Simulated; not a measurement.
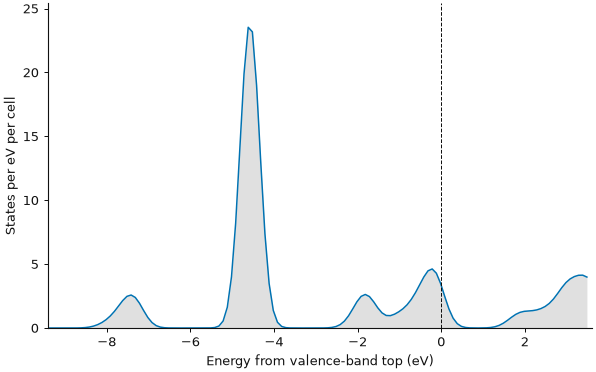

Density of states of zincblende LuSb, space group F-43m (No. 216), 2 atoms in the primitive cell, relaxed with r2SCAN (cubic a = 6.804 Å). Method: PBE, built-in PAW set, no spin polarisation, no spin-orbit coupling, 6×6×6 k mesh, 420 eV cutoff, Fermi-Dirac smearing of 0.02 eV. Energies are counted from the top of the valence band. The DOS curve is built from the levels of the k mesh with Gaussians 0.55 eV wide, which also blur the band edges; ripples of that width can come from the mesh.

There is a gap; over the k points computed it is 1.55 eV (direct to within 0.02 eV). Within the window shown, the tallest peak of the filled states lies 4.6 eV under the valence-band top, at about 24 states per eV and cell.

Spin-orbit coupling is left out, which matters for Lu and Sb. LDA, GGA and most meta-GGA functionals understate gaps. Semilocal functionals put the filled 4f levels of Lu too high. The cell was built by a generator and needn't be a form met in nature.

Cost: the PBE band structure behind this (2 atoms in its input) needed 5.2 s of wall time on 2 threads of Arm Neoverse V1. The command was `dft run input.yaml --threads 2 --pin off --max-ram 2211MiB --backend cpu --events-out ev --progress --plain --runs-dir out`. The host was shared, so the time is rough. The program was a development build.
